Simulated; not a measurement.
Geometry relaxation, with input and output: AlN (part 1 of 2)

System: AlN (Ibam, 12 atoms in the cell).
Method: DFT PBE, scalar-relativistic, plane waves, PAW, no spin polarisation.

The structure was made by a generator, so it may or may not be a known phase. Figures and captions count atoms from 1; the log counts them from 0 in places.

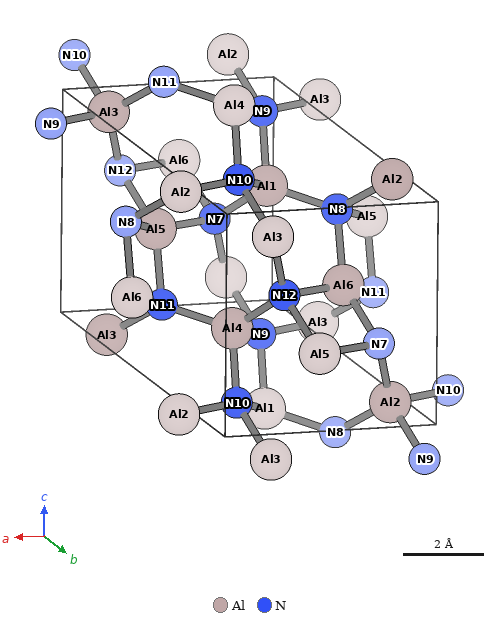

Figure 1. The starting structure (ball-and-stick view of the cell of the calculation, seen at an oblique angle; neighbours outside the cell are drawn fainter; atoms are numbered from 1 in the order of the input).

### The input
```yaml
crystal:
  lattice:
    - [-2.9018046139, 3.9989419126, 2.8059830075]
    - [2.9018046139, -3.9989419126, 2.8059830075]
    - [2.9018046139, 3.9989419126, -2.8059830075]
  atoms:
    - { symbol: Al, position: [0.3513016792, 0.4105344551, 0.7618361343] }
    - { symbol: Al, position: [0.1486983208, 0.9105344551, 0.0592327759] }
    - { symbol: Al, position: [0.8513016792, 0.0894655449, 0.9407672241] }
    - { symbol: Al, position: [0.6486983208, 0.5894655449, 0.2381638657] }
    - { symbol: Al, position: [0.75, 0.25, 0.5] }
    - { symbol: Al, position: [0.25, 0.75, 0.5] }
    - { symbol: "N", position: [0.3440956942, 0.0879671991, 0.4320628933] }
    - { symbol: "N", position: [0.1559043058, 0.5879671991, 0.7438715049] }
    - { symbol: "N", position: [0.25, 0.25, 0.0] }
    - { symbol: "N", position: [0.75, 0.75, 0.0] }
    - { symbol: "N", position: [0.8440956942, 0.4120328009, 0.2561284951] }
    - { symbol: "N", position: [0.6559043058, 0.9120328009, 0.5679371067] }
basis:
  ecutwfc: 420
kpoints:
  mp_grid: { grid: [6, 6, 6] }
hamiltonian:
  xc: pbe
scf:
  occupations: { method: gaussian, width: 0.02 }
output:
  forces: true
  stress: true
  eigenvalues: true
  write_density: true
  write_potential: true
  elf: true
  volumetric_format: npy
relax:
  adjacent_minimum: "off"
  f_tol: 0.01
  max_steps: 80
  cell: { stress_tol: 0.05 }
```

Machine: 1 thread of Intel Xeon (Sapphire Rapids), 16 GiB of memory available, shared host.

Command:
```bash
dft run input.yaml --threads 1 --pin off --max-ram 2560MiB --backend cpu --events-out ev --progress --plain --runs-dir out
```

### What the program printed
```
Engine: dft, x86_64-unknown-linux-gnu
Pseudopotentials: kind: paw
Pseudopotential: Al, paw, valence charge 3, recommended cutoff 420 eV (normal), Al.paw
Pseudopotential: N, paw, valence charge 5, recommended cutoff 420 eV (normal), N.paw
Functional definition: PBE
  parameter kappa = 0.804
  parameter beta = 0.06672455060314922
  exchange = pbe_x(kappa = kappa, mu = beta*pi^2/3)
  correlation = pbe_c(beta = beta)
Crystal: 12 atoms, lattice volume = 130.244 Å³
Basis set: ecut = 420 eV, 2557 PW (Γ), exchange–correlation on 80×80×80 points (8 copies of the dense FFT grid, shifted against one another)
Bands: 36, of which v1, the nominal top of the filled ones, is band 24 counted from 1 (23 counted from 0)
Symmetry: 8 space group operations
Space group: Ibam (ITA 72), of the structure as read, at distance tolerance 5.1e-5 Å
k-points: 46 of 216
Non-local potential: Al, projectors of the file, l = 0: 2, l = 1: 2, l = 2: 1
Non-local potential: N, projectors of the file, l = 0: 2, l = 1: 2, l = 2: 1
PAW form: soft (Blöchl's): semilocal exchange-correlation on the pseudo side does not see the compensation charge
PAW one-centre angular grid: Al, 110 points (default); XC on 64 Gauss nodes
PAW one-centre angular grid: N, 110 points (default); XC on 64 Gauss nodes
Initial density: superposition of atomic densities (neutral atoms: chi_scale 0, normalization atom), corrected by the library's trained network
Initial wavefunctions: pseudopotential atomic-orbital guess
Functional: x = pbe(κ = 0.804, μ = 0.2195149727645171), c = pbe(β = 0.06672455060314922)
SCF iter   1: F=—  HF=-5543.137459 eV  |F-HF|=—  |Δ(HF+E_count)|=         —  Δρ=1.99e-3  dr2=2.14e-3  ethr=1.77e-3  ⟨swp⟩=6.7  Hψ=8388  notcnv=0  defer=14
preconditioner: auto → Resta (q_TF=auto, 2.310 Å⁻¹)  ε∞=4.2  [insulator: Δε(μ)=2.693 eV  Ē_g=12.623 eV  σ=0.020 eV  W_gap=1.00  n_scr=26 (ndim 8)  ℏωp=22.5 eV  f_vac=0.000  D(μ)=0.00/eV (n_scr^D=0)  ε∞_Penn≈4.2]
SCF iter   2: F=—  HF=-5543.137158 eV  |F-HF|=—  |Δ(HF+E_count)|=   3.00e-4  Δρ=1.01e-3  dr2=6.68e-4  ethr=4.45e-6  ⟨swp⟩=2.0  Hψ=2872  notcnv=0  defer=175
SCF iter   3: F=—  HF=-5543.137625 eV  |F-HF|=—  |Δ(HF+E_count)|=   4.66e-4  Δρ=4.63e-4  dr2=2.60e-4  ethr=1.39e-6  ⟨swp⟩=2.0  Hψ=2510  notcnv=0  defer=175
SCF iter   4: F=—  HF=-5543.137571 eV  |F-HF|=—  |Δ(HF+E_count)|=   5.38e-5  Δρ=1.08e-4  dr2=1.54e-5  ethr=5.42e-7  ⟨swp⟩=2.1  Hψ=2216  notcnv=0  defer=175
SCF iter   5: F=—  HF=-5543.137657 eV  |F-HF|=—  |Δ(HF+E_count)|=   8.64e-5  Δρ=3.03e-5  dr2=7.99e-7  ethr=3.21e-8  ⟨swp⟩=2.0  Hψ=2224  notcnv=0  defer=175
SCF iter   6: F=—  HF=-5543.137658 eV  |F-HF|=—  |Δ(HF+E_count)|=   3.64e-7  Δρ=1.74e-5  dr2=3.89e-7  ethr=1.66e-9  ⟨swp⟩=2.1  Hψ=2442  notcnv=0  defer=175
SCF iter   7: F=-5543.137658 eV  HF=-5543.137658 eV  |F-HF|=2.65e-10  |Δ(HF+E_count)|=   7.10e-8  Δρ=3.50e-6  dr2=1.32e-8  ethr=2.08e-10  ⟨swp⟩=11.5  Hψ=10805  notcnv=0
SCF 1 converged in 7 iterations: F = -5543.137658 eV  dr2 = 1.32e-8
  greatest PAW one-centre occupation: 0.790 electrons in one spin orbital (limit 2), on the N atom at site 11 (counted from 0), in its partial waves of l = 0
relax step   1: F+E_penalty+E_count = -5543.13765756 eV  Δ(F+E_penalty+E_count) = +0.000e0 eV  max|allowed force component| = 2.238e-2 eV/Å  Δτ_max = 0.0000 Å  P = +0.156 GPa  Ω = 130.244 Å³  (7 SCF iters, dr2 threshold 1.00e-7 eV, accepted)
Crystal: 12 atoms, lattice volume = 130.293 Å³
Initial density: handed on by an earlier stage of this run
Initial wavefunctions: those handed on with the density
iter 1 solved again at ethr=1.03e-7 eV; its pass at ethr=3.10e-3 eV (dr2=4.93e-5 eV) is discarded
SCF iter   1: F=—  HF=-5543.137595 eV  |F-HF|=—  |Δ(HF+E_count)|=         —  Δρ=1.81e-4  dr2=5.09e-5  ethr=1.03e-7  ⟨swp⟩=2.7  Hψ=6441  notcnv=0
preconditioner: auto → Resta (q_TF=auto, 2.310 Å⁻¹)  ε∞=4.2  [insulator: Δε(μ)=2.682 eV  Ē_g=12.617 eV  σ=0.020 eV  W_gap=1.00  n_scr=26 (ndim 8)  ℏωp=22.5 eV  f_vac=0.000  D(μ)=0.00/eV (n_scr^D=0)  ε∞_Penn≈4.2]
SCF iter   2: F=—  HF=-5543.137669 eV  |F-HF|=—  |Δ(HF+E_count)|=   7.38e-5  Δρ=7.39e-5  dr2=7.30e-6  ethr=1.03e-7  ⟨swp⟩=2.0  Hψ=2435  notcnv=0
SCF iter   3: F=—  HF=-5543.137667 eV  |F-HF|=—  |Δ(HF+E_count)|=   1.60e-6  Δρ=3.37e-5  dr2=1.67e-6  ethr=1.52e-8  ⟨swp⟩=2.0  Hψ=2544  notcnv=0
SCF iter   4: F=-5543.137667 eV  HF=-5543.137667 eV  |F-HF|=1.54e-8  |Δ(HF+E_count)|=   3.05e-7  Δρ=7.10e-6  dr2=5.67e-8  ethr=5.70e-10  ⟨swp⟩=7.5  Hψ=10554  notcnv=0
SCF 2 converged in 4 iterations: F = -5543.137667 eV  dr2 = 5.67e-8
relax step   2: F+E_penalty+E_count = -5543.13766667 eV  Δ(F+E_penalty+E_count) = -9.105e-6 eV  max|allowed force component| = 1.823e-2 eV/Å  Δτ_max = 0.0010 Å  P = +0.081 GPa  Ω = 130.293 Å³  energy of the carried Pulay correction = -1.449e-4 eV  (4 SCF iters, dr2 threshold 2.73e-7 eV, accepted)
Crystal: 12 atoms, lattice volume = 130.341 Å³
Basis set: ecut = 420 eV, 2565 PW (Γ), exchange–correlation on 80×80×80 points (8 copies of the dense FFT grid, shifted against one another)
iter 1 solved again at ethr=1.79e-7 eV; its pass at ethr=3.10e-3 eV (dr2=8.60e-5 eV) is discarded
SCF iter   1: F=—  HF=-5543.137559 eV  |F-HF|=—  |Δ(HF+E_count)|=         —  Δρ=2.46e-4  dr2=8.89e-5  ethr=1.79e-7  ⟨swp⟩=2.4  Hψ=6348  notcnv=0
preconditioner: auto → Resta (q_TF=auto, 2.310 Å⁻¹)  ε∞=4.2  [insulator: Δε(μ)=2.678 eV  Ē_g=12.613 eV  σ=0.020 eV  W_gap=1.00  n_scr=26 (ndim 8)  ℏωp=22.5 eV  f_vac=0.000  D(μ)=0.00/eV (n_scr^D=0)  ε∞_Penn≈4.2]
SCF iter   2: F=—  HF=-5543.137625 eV  |F-HF|=—  |Δ(HF+E_count)|=   6.64e-5  Δρ=9.80e-5  dr2=1.16e-5  ethr=1.79e-7  ⟨swp⟩=2.1  Hψ=2462  notcnv=0
SCF iter   3: F=—  HF=-5543.137619 eV  |F-HF|=—  |Δ(HF+E_count)|=   6.01e-6  Δρ=4.66e-5  dr2=2.90e-6  ethr=2.42e-8  ⟨swp⟩=2.0  Hψ=2517  notcnv=0
SCF iter   4: F=—  HF=-5543.137619 eV  |F-HF|=—  |Δ(HF+E_count)|=   4.32e-7  Δρ=9.37e-6  dr2=1.04e-7  ethr=6.04e-9  ⟨swp⟩=2.8  Hψ=2747  notcnv=0
SCF iter   5: F=-5543.137619 eV  HF=-5543.137619 eV  |F-HF|=9.22e-10  |Δ(HF+E_count)|=  3.38e-10  Δρ=3.51e-6  dr2=1.35e-8  ethr=1.16e-10  ⟨swp⟩=9.4  Hψ=9398  notcnv=0
SCF 3 converged in 5 iterations: F = -5543.137619 eV  dr2 = 1.35e-8
relax step   3: F+E_penalty+E_count = -5543.13761850 eV  Δ(F+E_penalty+E_count) = +4.816e-5 eV  max|allowed force component| = 3.859e-3 eV/Å  Δτ_max = 0.0013 Å  P = -0.018 GPa  Ω = 130.341 Å³  energy of the carried Pulay correction = -2.857e-4 eV  (5 SCF iters, dr2 threshold 5.59e-8 eV, accepted)
Initial wavefunctions: pseudopotential atomic-orbital guess (no wavefunctions were taken with the density)
iter 1 solved again at ethr=1.89e-7 eV; its pass at ethr=3.10e-3 eV (dr2=9.09e-5 eV) is discarded
SCF iter   1: F=—  HF=-5543.137794 eV  |F-HF|=—  |Δ(HF+E_count)|=         —  Δρ=7.62e-6  dr2=2.12e-8  ethr=1.89e-7  ⟨swp⟩=3.2  Hψ=13156  notcnv=0
eigensolver tolerance schedule: the retry pair's looser diagonalisation over-reported the residual by 4286.70 of it (diagonalisation noise at 0.35 of the residual, at the tolerance the schedule requests for it); recorded, not acted on — ethr = c·dr2/N_el stays at c = 1.0e-1
preconditioner: auto → Resta (q_TF=auto, 2.310 Å⁻¹)  ε∞=4.2  [insulator: Δε(μ)=2.680 eV  Ē_g=12.614 eV  σ=0.020 eV  W_gap=1.00  n_scr=26 (ndim 8)  ℏωp=22.5 eV  f_vac=0.000  D(μ)=0.00/eV (n_scr^D=0)  ε∞_Penn≈4.2]
SCF iter   2: F=—  HF=-5543.137878 eV  |F-HF|=—  |Δ(HF+E_count)|=   8.37e-5  Δρ=4.18e-6  dr2=7.25e-9  ethr=4.42e-11  ⟨swp⟩=2.2  Hψ=2828  notcnv=0
SCF iter   3: F=—  HF=-5543.137878 eV  |F-HF|=—  |Δ(HF+E_count)|=   4.48e-8  Δρ=1.76e-6  dr2=2.06e-9  ethr=1.51e-11  ⟨swp⟩=2.0  Hψ=2497  notcnv=0
SCF iter   4: F=—  HF=-5543.137878 eV  |F-HF|=—  |Δ(HF+E_count)|=   8.64e-9  Δρ=4.60e-7  dr2=2.54e-10  ethr=4.29e-12  ⟨swp⟩=2.5  Hψ=2769  notcnv=0
SCF iter   5: F=-5543.137878 eV  HF=-5543.137878 eV  |F-HF|=6.46e-11  |Δ(HF+E_count)|=  1.22e-10  Δρ=1.49e-7  dr2=1.09e-11  ethr=1.00e-12  ⟨swp⟩=5.8  Hψ=6866  notcnv=0
SCF 4 converged in 5 iterations: F = -5543.137878 eV  dr2 = 1.09e-11
relax step   4: F+E_penalty+E_count = -5543.13787823 eV  Δ(F+E_penalty+E_count) = -2.597e-4 eV  max|allowed force component| = 3.861e-3 eV/Å  Δτ_max = 0.0000 Å  P = -0.014 GPa  Ω = 130.341 Å³  stress off target by 5.15e-2 GPa  SCF on the basis re-selected at this cell (its energy is not comparable with the rows above)  (5 SCF iters)
basis re-selected at this cell: Δ(F+E_penalty+E_count) = -2.597e-4 eV, ΔP = +0.004 GPa vs the last step (what re-selecting the basis moved, of the pressure what is left beyond the Pulay correction that the steps carried, after the strain that the cell walked since its last selection, with what the two solves' SCF thresholds leave and, on support functions, any second-order correction that the steps lacked; it is no measure of the basis error at this ecutwfc). This SCF's stress stands 5.15e-2 GPa from its target on what of the cell is left free (relax.cell.stress_tol is 5.00e-2 GPa) and its largest allowed force component is 3.86e-3 eV/Å (relax.f_tol is 1.00e-2 eV/Å): not within both, so this SCF does not close the relaxation
Crystal: 12 atoms, lattice volume = 130.330 Å³
iter 1 solved again at ethr=2.50e-8 eV; its pass at ethr=3.10e-3 eV (dr2=1.20e-5 eV) is discarded
SCF iter   1: F=—  HF=-5543.137844 eV  |F-HF|=—  |Δ(HF+E_count)|=         —  Δρ=8.17e-5  dr2=1.21e-5  ethr=2.50e-8  ⟨swp⟩=2.2  Hψ=6184  notcnv=0
preconditioner: auto → Resta (q_TF=auto, 2.310 Å⁻¹)  ε∞=4.2  [insulator: Δε(μ)=2.681 eV  Ē_g=12.614 eV  σ=0.020 eV  W_gap=1.00  n_scr=26 (ndim 8)  ℏωp=22.5 eV  f_vac=0.000  D(μ)=0.00/eV (n_scr^D=0)  ε∞_Penn≈4.2]
SCF iter   2: F=—  HF=-5543.137927 eV  |F-HF|=—  |Δ(HF+E_count)|=   8.27e-5  Δρ=3.51e-5  dr2=1.53e-6  ethr=2.50e-8  ⟨swp⟩=2.3  Hψ=2384  notcnv=0
SCF iter   3: F=—  HF=-5543.137924 eV  |F-HF|=—  |Δ(HF+E_count)|=   3.38e-6  Δρ=1.69e-5  dr2=4.83e-7  ethr=3.19e-9  ⟨swp⟩=2.4  Hψ=2706  notcnv=0
SCF iter   4: F=—  HF=-5543.137924 eV  |F-HF|=—  |Δ(HF+E_count)|=   9.85e-8  Δρ=2.62e-6  dr2=6.92e-9  ethr=1.01e-9  ⟨swp⟩=2.9  Hψ=2987  notcnv=0
SCF iter   5: F=-5543.137924 eV  HF=-5543.137924 eV  |F-HF|=6.86e-10  |Δ(HF+E_count)|=   1.57e-9  Δρ=1.11e-6  dr2=1.31e-9  ethr=1.38e-11  ⟨swp⟩=7.9  Hψ=8289  notcnv=0
SCF 5 converged in 5 iterations: F = -5543.137924 eV  dr2 = 1.31e-9
relax step   5: F+E_penalty+E_count = -5543.13792365 eV  Δ(F+E_penalty+E_count) = -4.542e-5 eV  max|allowed force component| = 4.402e-3 eV/Å  Δτ_max = 0.0004 Å  P = -0.007 GPa  Ω = 130.330 Å³  energy of the carried Pulay correction = +3.025e-5 eV  (5 SCF iters, dr2 threshold 6.64e-9 eV, accepted)
iter 1 solved again at ethr=1.85e-7 eV; its pass at ethr=3.10e-3 eV (dr2=8.89e-5 eV) is discarded
SCF iter   1: F=—  HF=-5543.137823 eV  |F-HF|=—  |Δ(HF+E_count)|=         —  Δρ=4.11e-6  dr2=1.01e-8  ethr=1.85e-7  ⟨swp⟩=3.2  Hψ=13184  notcnv=0
eigensolver tolerance schedule: the retry pair's looser diagonalisation over-reported the residual by 8784.21 of it (diagonalisation noise at 1.10 of the residual, at the tolerance the schedule requests for it); recorded, not acted on — ethr = c·dr2/N_el stays at c = 1.0e-1
SCF iter   2: F=—  HF=-5543.137907 eV  |F-HF|=—  |Δ(HF+E_count)|=   8.38e-5  Δρ=2.14e-6  dr2=2.96e-9  ethr=2.11e-11  ⟨swp⟩=3.1  Hψ=3607  notcnv=0
SCF iter   3: F=—  HF=-5543.137907 eV  |F-HF|=—  |Δ(HF+E_count)|=   2.90e-9  Δρ=1.32e-6  dr2=6.95e-10  ethr=6.17e-12  ⟨swp⟩=2.1  Hψ=2598  notcnv=0
SCF iter   4: F=-5543.137907 eV  HF=-5543.137907 eV  |F-HF|=1.47e-10  |Δ(HF+E_count)|=   4.33e-9  Δρ=2.57e-7  dr2=3.09e-11  ethr=1.00e-12  ⟨swp⟩=4.7  Hψ=8099  notcnv=0
SCF 6 converged in 4 iterations: F = -5543.137907 eV  dr2 = 3.09e-11
relax step   6: F+E_penalty+E_count = -5543.13790679 eV  Δ(F+E_penalty+E_count) = +1.686e-5 eV  max|allowed force component| = 4.402e-3 eV/Å  Δτ_max = 0.0000 Å  P = -0.007 GPa  Ω = 130.330 Å³  stress off target by 1.76e-2 GPa  SCF on the basis re-selected at this cell (its energy is not comparable with the rows above)  (4 SCF iters)
```

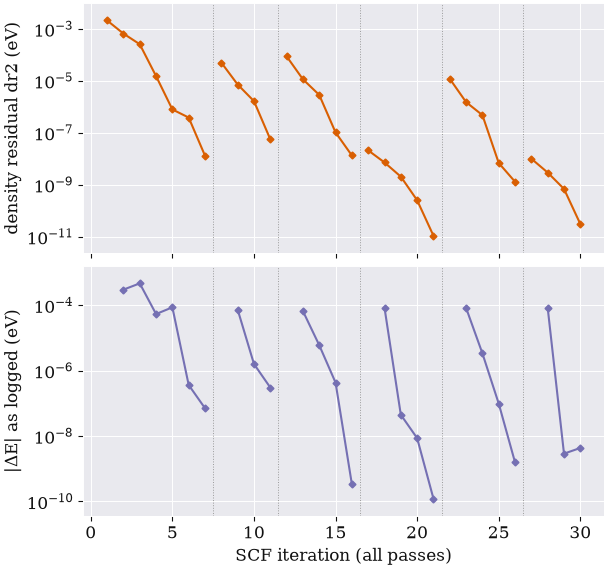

Figure 2. Convergence of the self-consistent field: density residual dr2 and size of the energy change against the SCF iteration. The dotted lines part the SCF passes of the relaxation: geometry steps, rejected trials and re-solves on a re-selected basis. The 6 passes take 4 to 7 iterations each, 30 in all.

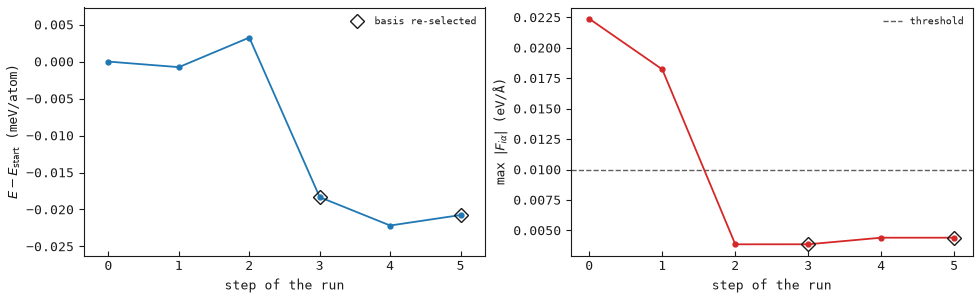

Figure 3. Progress of the relaxation, step by step (the first geometry is step 0 here and step 1 in the log). Over 3 geometry steps the energy falls by next to nothing (0.0 meV per atom). The largest force component goes from 0.022 to 0.0044 eV/Å. The pressure goes from 0.16 to −0.01 GPa. No atom moves by more than 0.005 Å relative to the cell. The energy change given includes the shifts at the re-selections in mid-walk, which come without any move. A last SCF at the same geometry on a re-selected plane-wave basis shifts the energy by +0.0 meV per atom.

Run time: the PBE cell relaxation behind this (12 atoms in its input) needed 46 s (wall time) on one thread of Intel Xeon Platinum 8488C (Sapphire Rapids). The machine was shared with other jobs. The program was a development build.
